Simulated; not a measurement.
MoS$_{2}$: band-structure calculation (part 2 of 2)

MoS$_{2}$ (R3m, 3 atoms in the cell); DFT, HSE06, plane waves, PAW, no spin polarisation (unnamed code); cutoff 420 eV, 6×6×6 k-mesh, fixed occupations. The structure was built on a prototype by a generator. The geometry comes from this level: r2scan-rvv10 (a point of a series of strains). It belongs to a series of runs on one base structure; here: epitaxial_xy strain +3.6%.

Geometry of the input (Å; fractional positions):
```
1.6451  0.9498  6.0655
-1.6451  0.9498  6.0655
0.0000  -1.8996  6.0655
Mo -0.0000  -0.0000  -0.0000
S  0.4169  0.4169  0.4169
S  0.2498  0.2498  0.2498
```

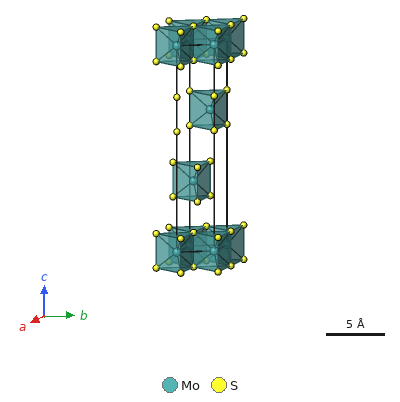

**Figure 1.** The structure (polyhedral view of the cell 3 times as large as that of the calculation, set on its symmetry axes, seen slightly off an axis; polyhedra are completed across the faces of the cell).

Output, continued
```
SCF iter   1: F=—  HF=-6762.680369 eV  |F-HF|=—  |Δ(HF+E_count)|=         —  Δρ=5.17e-3  dr2=5.55e-3  ethr=1.77e-3  ⟨swp⟩=5.2  Hψ=2342  notcnv=0
preconditioner: auto → none  [insulator: Δε(μ)=0.293 eV  Ē_g=7.826 eV  n_scr=16 (ndim 8)  ℏωp=20.9 eV  f_vac=0.019]
SCF iter   2: F=—  HF=-6762.685470 eV  |F-HF|=—  |Δ(HF+E_count)|=   5.10e-3  Δρ=3.18e-3  dr2=7.15e-3  ethr=2.13e-5  ⟨swp⟩=3.9  Hψ=1722  notcnv=0
SCF iter   3: F=—  HF=-6762.686680 eV  |F-HF|=—  |Δ(HF+E_count)|=   1.21e-3  Δρ=2.84e-3  dr2=8.64e-3  ethr=2.13e-5  ⟨swp⟩=3.1  Hψ=1459  notcnv=0
iter 4 solved again at ethr=6.88e-7 eV; its pass at ethr=2.13e-5 eV (dr2=1.79e-4 eV) is discarded
SCF iter   4: F=—  HF=-6762.685999 eV  |F-HF|=—  |Δ(HF+E_count)|=   6.80e-4  Δρ=1.15e-3  dr2=1.76e-4  ethr=6.88e-7  ⟨swp⟩=3.1  Hψ=2629  notcnv=0
SCF iter   5: F=—  HF=-6762.686389 eV  |F-HF|=—  |Δ(HF+E_count)|=   3.90e-4  Δρ=1.57e-4  dr2=1.89e-5  ethr=6.76e-7  ⟨swp⟩=3.0  Hψ=1585  notcnv=0
SCF iter   6: F=-6762.686390 eV  HF=-6762.686389 eV  |F-HF|=2.28e-7  |Δ(HF+E_count)|=   6.31e-8  Δρ=7.90e-5  dr2=2.27e-6  ethr=7.26e-8  ⟨swp⟩=3.0  Hψ=1364  notcnv=0
SCF 1 stopped early in 6 iterations: F = -6762.686390 eV  dr2 = 2.27e-6
  greatest PAW one-centre occupation: 0.998 electrons in one spin orbital (limit 2), on the Mo atom at site 0 (counted from 0), in its partial waves of l = 0
Initial density: handed on by an earlier stage of this run
Initial wavefunctions: those handed on with the density
Functional: x = pbe(κ = 0.804, μ = 0.2195149727645171) + 0.25 (exact − pbe) at short range (hse, ω = 0.20786987370883472 Å⁻¹), c = pbe(β = 0.06672455060314922); HSE06 as pw.x's `hse` composes it (authors' and Libxc's form: `xc: wpbeh`)
Exchange kernel: α = 0.2500, screened, ω = 0.2079 Å⁻¹, Wigner–Seitz truncation, v(0) = 1045.1888 eV·Å³, q-mesh 6×6×6, nearest image of the exchange supercell L = 19.74 Å, pair-density grid 20×45×20, without the augmentation charges, whose exchange is taken in its separable form by FFT convolution over the k-point mesh (the finest that the files' search goes to), smooth part of the exact exchange by density-matrix convolution
Frozen-core exchange: fock
SCF iter   1: F=—  HF=-6765.645757 eV  |F-HF|=—  |Δ(HF+E_count)|=         —  Δρ=1.24e-2  dr2=1.82e-1  ethr=8.75e-8  ⟨swp⟩=7.5  Hψ=3244  notcnv=0
preconditioner: auto → none  [insulator: Δε(μ)=0.706 eV  Ē_g=9.304 eV  n_scr=16 (ndim 8)  ℏωp=20.9 eV  f_vac=0.019]
SCF iter   2: F=—  HF=-6765.688662 eV  |F-HF|=—  |Δ(HF+E_count)|=   4.29e-2  Δρ=1.68e-2  dr2=4.84e-1  ethr=8.75e-8  ⟨swp⟩=7.0  Hψ=3280  notcnv=0  recentre
SCF iter   3: F=—  HF=-6765.612613 eV  |F-HF|=—  |Δ(HF+E_count)|=   7.60e-2  Δρ=3.55e-3  dr2=1.00e-2  ethr=8.75e-8  ⟨swp⟩=6.8  Hψ=3046  notcnv=0
SCF iter   4: F=—  HF=-6765.618322 eV  |F-HF|=—  |Δ(HF+E_count)|=   5.71e-3  Δρ=1.72e-3  dr2=2.10e-3  ethr=8.75e-8  ⟨swp⟩=5.0  Hψ=2358  notcnv=0
SCF iter   5: F=—  HF=-6765.617883 eV  |F-HF|=—  |Δ(HF+E_count)|=   4.39e-4  Δρ=4.77e-4  dr2=1.22e-4  ethr=8.75e-8  ⟨swp⟩=4.0  Hψ=2045  notcnv=0
SCF iter   6: F=—  HF=-6765.618232 eV  |F-HF|=—  |Δ(HF+E_count)|=   3.49e-4  Δρ=3.84e-4  dr2=1.98e-4  ethr=8.75e-8  ⟨swp⟩=3.9  Hψ=1777  notcnv=0
SCF iter   7: F=-6765.618196 eV  HF=-6765.618197 eV  |F-HF|=4.73e-7  |Δ(HF+E_count)|=   3.55e-5  Δρ=2.90e-5  dr2=1.69e-6  ethr=8.75e-8  ⟨swp⟩=4.0  Hψ=1708  notcnv=0
SCF 2 stopped early in 7 iterations: F = -6765.618196 eV  dr2 = 1.69e-6
  Residual-converged pass: ⟨swp⟩=4.0  Hψ=1708  notcnv=0  max |occ|·‖R‖ = 6.5e-6 eV (tolerance 6.7e-6 eV)  dr2=1.69e-6  dr2_onsite=2.31e-8  max |Δocc| = 0.0e0
hybrid outer 1: dexx = +9.643e-3 eV, tail = 1.43e-5 eV
Exchange kernel: α = 0.2500, screened, ω = 0.2079 Å⁻¹, Wigner–Seitz truncation, v(0) = 1045.1888 eV·Å³, q-mesh 6×6×6, nearest image of the exchange supercell L = 19.74 Å, pair-density grid 20×45×20, without the augmentation charges, whose exchange is taken in its separable form by FFT convolution over the k-point mesh (the finest that the files' search goes to), smooth part of the exact exchange by density-matrix convolution
Frozen-core exchange: fock
SCF iter   1: F=—  HF=-6765.618169 eV  |F-HF|=—  |Δ(HF+E_count)|=         —  Δρ=5.05e-5  dr2=1.46e-6  ethr=2.75e-7  ⟨swp⟩=3.0  Hψ=1320  notcnv=0
preconditioner: auto → none  [insulator: Δε(μ)=0.653 eV  Ē_g=9.194 eV  n_scr=16 (ndim 8)  ℏωp=20.9 eV  f_vac=0.020]
SCF iter   2: F=—  HF=-6765.618168 eV  |F-HF|=—  |Δ(HF+E_count)|=   2.13e-7  Δρ=1.90e-5  dr2=2.69e-7  ethr=4.22e-9  ⟨swp⟩=3.0  Hψ=1502  notcnv=0
SCF iter   3: F=—  HF=-6765.618169 eV  |F-HF|=—  |Δ(HF+E_count)|=   2.32e-7  Δρ=1.54e-5  dr2=5.91e-8  ethr=8.28e-10  ⟨swp⟩=3.1  Hψ=1503  notcnv=0
SCF iter   4: F=—  HF=-6765.618169 eV  |F-HF|=—  |Δ(HF+E_count)|=   6.66e-9  Δρ=6.66e-6  dr2=1.67e-8  ethr=1.57e-10  ⟨swp⟩=2.1  Hψ=1219  notcnv=0
SCF iter   5: F=—  HF=-6765.618169 eV  |F-HF|=—  |Δ(HF+E_count)|=   3.08e-8  Δρ=3.50e-6  dr2=1.09e-8  ethr=3.26e-11  ⟨swp⟩=3.2  Hψ=1539  notcnv=0
SCF iter   6: F=-6765.618169 eV  HF=-6765.618169 eV  |F-HF|=5.42e-10  |Δ(HF+E_count)|=   1.56e-9  Δρ=1.24e-6  dr2=7.48e-10  ethr=3.26e-11  ⟨swp⟩=3.0  Hψ=1307  notcnv=0
SCF 3 converged in 6 iterations: F = -6765.618169 eV  dr2 = 7.48e-10
  Residual-converged pass: ⟨swp⟩=3.9  Hψ=1489  notcnv=0  max |occ|·‖R‖ = 5.4e-7 eV (tolerance 5.4e-7 eV)  dr2=7.32e-10  dr2_onsite=2.90e-11  max |Δocc| = 0.0e0
hybrid outer 2: dexx = +5.190e-7 eV, tail = 8.78e-9 eV, Δε = 1.26e-3 eV (about 3.21e-5 eV left of the loop's levels), ΔF = 1.71e-3 eV/Å (tail 4.17e-4)
NSCF: frozen V_eff on 10 k-points
hybrid SCF converged: 2 outer / 13 inner (+6 warm-up), last move |dexx| = 5.19e-7 eV, tail = 8.78e-9 eV
Stability not checked: this state was not tested for a lower state beside it, because the functional holds exact exchange (a hybrid, or Hartree-Fock), whose exchange loop this test does not read (fock_operator; see scf.lower_state_search)
Free energy (F): -6765.618169 eV
Frozen-core exchange: fock
Harris-Foulkes:  -6765.618169 eV  (|F-HF|=5.42e-10)
Internal energy: -6765.618169 eV  (E = F + TS)
E sigma→0 (E₀):  -6765.618169 eV
Fermi energy:    9.923387 eV
--- Per-component energies (eV) ---
  E_band       = -223.794789
  E_kinetic    = 650.105009
  E_local      = -1953.889069  (includes V_loc(G=0)·N_el)
  E_nonlocal   = 196.866708
  E_hartree    = 739.345247
  E_xc         = -302.361357
  E_vxc        = -321.662457  (∫ρ·V_xc dr)
  E_exx        = -64.039089  (= α·E_x^exact, valence–valence)
  E_paw        = -4413.681393  (= ΣΔE_a)
  E_vpaw       = -145.827305  (= ΣTr[D̂ρ^β])
  E_aug_tail   = 0.000048  (compensation charges beyond the density's cutoff)
  E_ewald      = -1617.338331
  E_core_change = -0.625942  (= ΣΔE_core)
  E_smearing   = -0.000000  (= −TS)
  E_closure    = 0.000000  (closes the sum)
  Σ components = -6765.618169   (vs F -6765.618169, Δ=9.09e-13)
--- Forces (eV/Å), atoms counted from 1 ---
  atom   1  Mo    -0.00000000     0.00000000     0.00395108
  atom   2  S      0.00000000    -0.00000000    -0.38376342
  atom   3  S     -0.00000000     0.00000000     0.37966106
  max |Σ_I F_I| component: 1.51e-4 eV/Å
--- Stress (GPa, compression-positive) ---
      -11.884755       0.000000       0.000000
        0.000000     -11.884755       0.000000
        0.000000       0.000000      -1.095959
  P = ⅓ Tr σ = -8.2885 GPa (-82.885 kbar)
--- Band table (eV; the first three rows and the last of 32) ---
  k-point 0: bands = ["-56.0393", "-28.6969", "-28.5745", "-28.5745", "-6.6643", "-4.7552", "2.2475", "5.6723", "5.6723", "6.9452", "6.9452", "8.6573", "8.8732", "12.1164", "12.1164", "12.6077", "12.6077"]
  k-point 1: bands = ["-56.0318", "-28.6807", "-28.6598", "-28.5942", "-6.2742", "-4.6590", "2.6901", "4.9482", "6.0393", "6.0881", "6.3900", "8.4230", "8.6918", "11.7850", "12.2036", "12.2852", "12.7433"]
  k-point 2: bands = ["-56.0167", "-28.8274", "-28.6481", "-28.6335", "-5.3793", "-4.4408", "2.9680", "4.2292", "4.7471", "5.5577", "7.0027", "7.6338", "7.9661", "11.6459", "11.6784", "13.3211", "13.5350"]
  k-point 31: bands = ["-56.0393", "-28.6971", "-28.5745", "-28.5745", "-6.3863", "-5.2327", "3.3994", "5.6489", "5.6489", "6.2178", "6.9889", "6.9889", "9.9234", "12.2326", "12.2326", "12.4380", "12.4380"]
```

File bands.tsv
```
# k_distance	band_0	band_1	band_2	band_3	band_4	band_5	band_6	band_7	band_8	band_9	band_10	band_11	band_12	band_13	band_14	band_15	band_16
# fermi_ev = 9.923387
# lock_threshold_ev = 1e-6
# [0, 0, 0] at k_distance = 0.000000
# [-0.5, -0.5, -0.5] at k_distance = 0.517942
# [-0.5, -0.1812659207, -0.8187340793] at k_distance = 1.735322
# [-0.1812659207, 0.1812659207, -0.5] at k_distance = 2.093869
# [0, 0, -0.5] at k_distance = 2.786200
# [0, 0.3406329604, -0.3406329604] at k_distance = 3.459664
# [-0.3406329604, 0, -0.6593670396] at k_distance = 3.808319
# [-0.5, 0, -0.5] at k_distance = 4.417009
# [-0.1631393286, 0.1631393286, -0.5] at k_distance = 5.083182
# [-0.083333, 0.25, -0.416667] at k_distance = 5.170551
# levels_relative_to = fermi_ev
# free_energy_ev = -6765.618169
# largest_residual_norms_ev = 3.262e-5 1.505e-4 1.235e-4 1.254e-4 2.097e-4 3.577e-4 6.325e-4 7.577e-4 7.742e-4 1.085e-3 1.087e-3 9.927e-4 1.029e-3 2.129e-3 2.136e-3 1.410e-3 1.311e-3
0.000000	-65.962713	-38.620286	-38.497889	-38.497889	-16.587658	-14.678562	-7.675901	-4.251126	-4.251126	-2.978219	-2.978219	-1.266110	-1.050218	2.193012	2.193012	2.684287	2.684287
0.517942	-65.962710	-38.620462	-38.497902	-38.497902	-16.309722	-15.156057	-6.523945	-4.274451	-4.274451	-3.705561	-2.934473	-2.934473	0.000000	2.309207	2.309207	2.514645	2.514645
1.735322	-65.928780	-38.749926	-38.710318	-38.547287	-14.468731	-14.193942	-6.780028	-6.037152	-5.357294	-5.100856	-4.190099	-3.133384	-1.077916	0.692630	2.856720	3.273193	4.394191
2.093869	-65.928780	-38.749926	-38.710318	-38.547287	-14.468731	-14.193942	-6.780028	-6.037152	-5.357294	-5.100856	-4.190099	-3.133384	-1.077916	0.692630	2.856720	3.273193	4.394191
2.786200	-65.932440	-38.833194	-38.576428	-38.555099	-14.761414	-14.244725	-7.312740	-6.050084	-5.589121	-4.702531	-2.576412	-2.423342	-1.729012	1.555761	2.000899	3.847250	3.849859
3.459664	-65.928702	-38.745995	-38.715299	-38.547121	-14.468918	-14.185191	-6.791085	-6.019201	-5.416927	-5.094199	-4.110307	-3.186407	-1.057759	0.661989	2.864863	3.272467	4.391258
3.808319	-65.928702	-38.745995	-38.715299	-38.547121	-14.468918	-14.185191	-6.791085	-6.019201	-5.416927	-5.094199	-4.110307	-3.186407	-1.057759	0.661989	2.864863	3.272467	4.391258
4.417009	-65.932444	-38.833252	-38.576405	-38.555017	-14.660765	-14.369999	-7.162027	-6.166433	-5.291704	-4.602670	-3.184377	-2.627534	-1.624134	1.489814	2.077626	3.386197	4.326181
5.083182	-65.928685	-38.744571	-38.716962	-38.547081	-14.474837	-14.176270	-6.794383	-6.039744	-5.489450	-5.007607	-4.076133	-3.198954	-1.057910	0.654782	2.832492	3.270856	4.390476
5.170551	-65.928679	-38.744106	-38.717505	-38.547074	-14.472129	-14.178829	-6.794627	-6.031502	-5.451260	-5.056857	-4.085871	-3.193369	-1.054958	0.652857	2.847744	3.264468	4.399495
```

File v_z.tsv
```
# z_ang	v_es[eV]	v_tot[eV]
# format = dft-planar-average/11
# xc	hse06
# density_cutoff_ev	1680
# datasets	Mo=:simpson_from_first_knot:soft:fock:shift=0	S=:simpson_from_first_knot:soft:fock:shift=0
# lattice	1.645061519	0.949776711	6.065534036
# lattice	-1.645061519	0.949776711	6.065534036
# lattice	0.000000000	-1.899553422	6.065534036
# sites	3
# site	42	0.000000000	-0.000000000	-0.000303974
# site	16	0.000000000	0.000000000	7.585322226
# site	16	0.000000000	0.000000000	4.546049820
0.000000	1.979592e0	-7.052753e0
0.264834	1.160663e0	-8.172949e0
0.529668	6.574883e-1	-8.927041e0
0.794503	4.944476e-1	-9.296089e0
1.059337	5.676253e-1	-9.361048e0
1.324171	7.953719e-1	-9.169721e0
1.589005	1.178558e0	-8.731871e0
1.853840	1.727849e0	-8.068986e0
2.118674	2.404779e0	-7.233942e0
2.383508	3.194407e0	-6.249283e0
2.648342	4.145378e0	-5.079396e0
2.913176	5.262971e0	-3.708557e0
3.178011	6.424550e0	-2.233957e0
3.442845	7.490884e0	-8.223669e-1
3.707679	8.413533e0	4.234182e-1
3.972513	9.169820e0	1.461248e0
4.237348	9.606367e0	2.115246e0
4.502182	9.517133e0	2.141706e0
4.767016	8.862369e0	1.480212e0
5.031850	7.803148e0	2.944534e-1
5.296684	6.556890e0	-1.168197e0
5.561519	5.282242e0	-2.721793e0
5.826353	4.084341e0	-4.250410e0
6.091187	2.982429e0	-5.707507e0
```

Key numbers

- outcome: converged
- space group (tolerance 0.01 Å): R3m (160)
- electrons treated: 26
- free energy: −6765.6182 eV
- Fermi energy: 9.923 eV
- gap on the k-point mesh: 0.65 eV
- pressure: −8.29 GPa
- largest force (length of the vector): 0.384 eV/Å
- hardware: 4 threads of Arm Neoverse V1, 24 GiB of memory available, shared host
- wall time: 90 s (CPU time 5.7 min)
- peak memory: 1.9 GiB

The program warns: the exchange loop's threshold is looser than advised for the stress; the SCF threshold is looser than advised for the printed stress.
